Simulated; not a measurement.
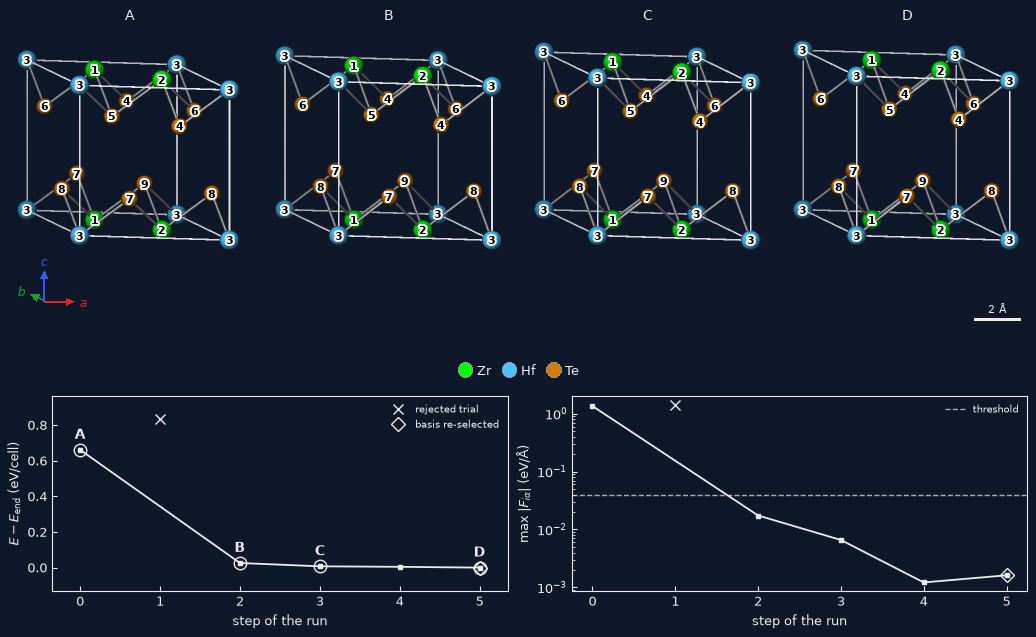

Frames of a relaxation of crystalline HfZr2Te6 (a generated structure, set up in P-31m) (coarse preliminary run), marked on the history of the run. Style: ball-and-stick. Shown: the cell of the calculation, slightly off an axis.

All numbers below come from an electronic-structure code, DFT PBE, scalar-relativistic, plane waves, PAW. (plane-wave cutoff 420 eV; k-point mesh 3 × 3 × 4; occupations gaussian; smearing width 0.1 eV; no spin polarisation; cell and atoms relaxed; force threshold 0.04 eV/Å; at most 70 steps)

> Describe the path.

Over 3 accepted moves (5 points after the start) the energy falls by 0.661 eV per cell of the calculation. The largest force component goes from 1.4 to 0.0016 eV/Å. Pressure: 7.44 GPa at the start and 0.03 GPa at the end. The line search rejected the trial step at point 1 of the run, counted from 0. The SCF was repeated once at an unchanged geometry on a basis and grid sized afresh for the cell, which shifted the energy by 4.5 meV per cell of the calculation at most. The largest moves relative to the cell, 0.017 Å, are those of Te4, Te5, Te6, Te7, Te8 and Te9. Te8 goes along −b. Zr and Hf stay in place. Cell: a = b 6.694 → 6.834 Å (+2.1 %), c 6.722 → 7.133 Å (+6.1 %). Volume +10.6 %. Near-neighbour distances that change, for instance: Zr1–Te4 2.806 → 2.914 Å, Hf3–Te4 2.806 → 2.894 Å. The space group stays P-31m (No. 162). The run took 2.1 min on 1 thread of Intel(R) Xeon(R) Platinum 8259CL CPU @ 2.50GHz (Skylake/Cascade Lake), on a shared host, peak memory 0.72 GiB. From step 0 to 2: Te atoms move most (0.06 Å), volume +7.3 %, energy −0.635 eV per cell of the calculation. From step 2 to 3: Te atoms move most (0.04 Å), volume +2.1 %, energy −18.7 meV per cell of the calculation. From step 3 to 5: Te atoms move most (0.02 Å), volume +1.0 %, energy −7.3 meV per cell of the calculation.

```csv
step,"E − E(0), meV/atom","largest force component, eV/Å","pressure, GPa","volume, Å³/atom",note
0,0.00,1.3526,7.44,28.986,
1,18.94,1.4325,-5.32,31.959,rejected
2,-70.59,0.0174,0.11,31.087,
3,-72.67,0.0066,0.03,31.741,
4,-72.98,0.0012,0.04,32.059,
5,-73.48,0.0016,0.03,32.059,"same geometry, new basis"
```
